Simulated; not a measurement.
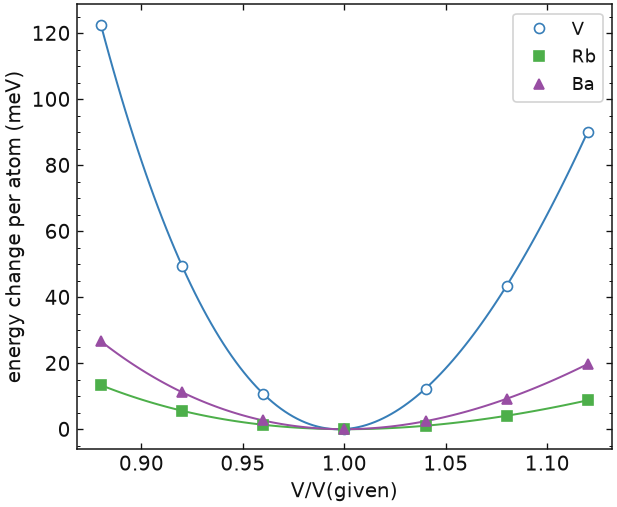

The picture above shows the energy change per atom against V/V(given), with one curve for each element, for Ba, Rb and V (all in space group P6_3/mmc (No. 194)).

Method: plane-wave DFT, scalar-relativistic PAW made under PBE with cores redone for the functional, no dispersion; the given relaxed cell is scaled uniformly, energy at zero smearing counts from the unscaled cell, pressure at the given Fermi-Dirac smearing is positive in compression. Level: RPBE, no spin polarisation.

- wave cutoff: 420 eV
- smearing width: 0.1 eV

Settings that differ: V: k mesh 15×15×8; Rb: k mesh 8×8×4; Ba: k mesh 9×9×5; V(given) differs: V 14.21 Å³/atom, Rb 100.87 Å³/atom, Ba 69.01 Å³/atom.

Order the curves by fitted bulk modulus, smallest first.

Answer. Rb 2, Ba 7, V 163 GPa.

The computed values:

V:
```tsv
V/V(given)	energy change per atom (meV)
0.88	123
0.92	50
0.96	11
1.00	0
1.04	12
1.08	44
1.12	90
```

Rb:
```tsv
V/V(given)	energy change per atom (meV)
0.88	13.36
0.92	5.60
0.96	1.35
1.00	0.00
1.04	1.05
1.08	4.09
1.12	8.77
```

Ba:
```tsv
V/V(given)	energy change per atom (meV)
0.88	26.65
0.92	11.22
0.96	2.65
1.00	0.00
1.04	2.43
1.08	9.23
1.12	19.76
```

Run times: 21 timed runs behind this (RPBE equation of state; inputs of 2 atoms) needed 1.5 to 3.5 s of wall time each (median 1.8 s), on 2 threads of Arm Neoverse V1 or Arm Neoverse V2. The hosts were shared, so the times are rough. The program was a development build.
